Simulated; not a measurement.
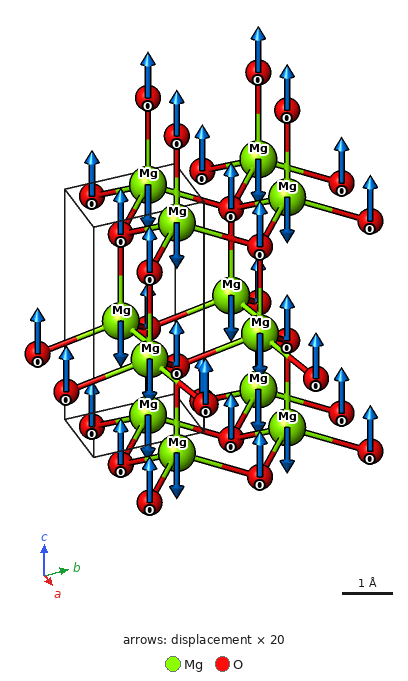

A relaxation of crystalline MgO (built on the BeO-186 type type). The starting structure is drawn; blue arrows show the displacements (the part carried along by the change of the cell is left out), 20 times their true length.

The picture is a ball-and-stick view of the cell of the calculation, repeated 2 × 2 × 1 with one cell outlined, seen slightly off an axis.

Method: DFT, PBEsol, plane waves, PAW.

Input
```yaml
crystal:
  lattice:
    - [2.97095569, 0.0, 0.0]
    - [-1.48547785, 2.5729231, 0.0]
    - [0.0, 0.0, 4.82539829]
  atoms:
    - { symbol: Mg, position: [0.33333333, 0.66666667, 0.00016017] }
    - { symbol: Mg, position: [0.66666667, 0.33333333, 0.50016017] }
    - { symbol: O, position: [0.33333333, 0.66666667, 0.37733983] }
    - { symbol: O, position: [0.66666667, 0.33333333, 0.87733983] }
kpoints:
  mp_grid: { grid: [9, 9, 4] }
hamiltonian:
  xc: pbesol
scf:
  occupations: { method: fermi_dirac, width: 0.03 }
relax:
  f_tol: 0.01
  cell: {}
  max_steps: 120
```

Launched with:
```bash
dft run input.yaml --threads 2 --pin off --max-ram 2211MiB --backend cpu --events-out ev --progress --plain --runs-dir out
```

Question: What happened in the run?

Answer: After 10 accepted moves (13 points after the start) the energy has fallen by 362 meV per atom. The largest force component goes from 0.15 to 0.00028 eV/Å. The pressure goes from 52.08 to 0.00 GPa. At 3 points the geometry stayed and the basis and grid were re-selected for the new cell (energy shift of 31.9 meV per atom at most each time). The largest moves relative to the cell, 0.049 Å, are those of Mg1, Mg2, O3 and O4. Mg1 goes along −c. Largest moves by element: Mg 0.049 Å, O 0.049 Å. The drawn cell changes as follows: a = b 2.971 → 3.302 Å (+11.1 %), c 4.825 → 5.026 Å (+4.1 %); the volume changes by +28.6 %. Some distances before and after: Mg1–O3 1.820 → 1.993 Å, Mg1–O4 1.815 → 1.976 Å. Among the angles between lasting bonds that change: O3–Mg1–O4 109.1° → 105.2°, Mg1–O3–Mg2 109.1° → 105.2°, O4–Mg1–O4 109.9° → 113.3°. The space group stays P6_3mc (No. 186). The run took 15 s on 2 threads of Arm Neoverse V2, with other jobs on the host, peak memory 0.32 GiB.
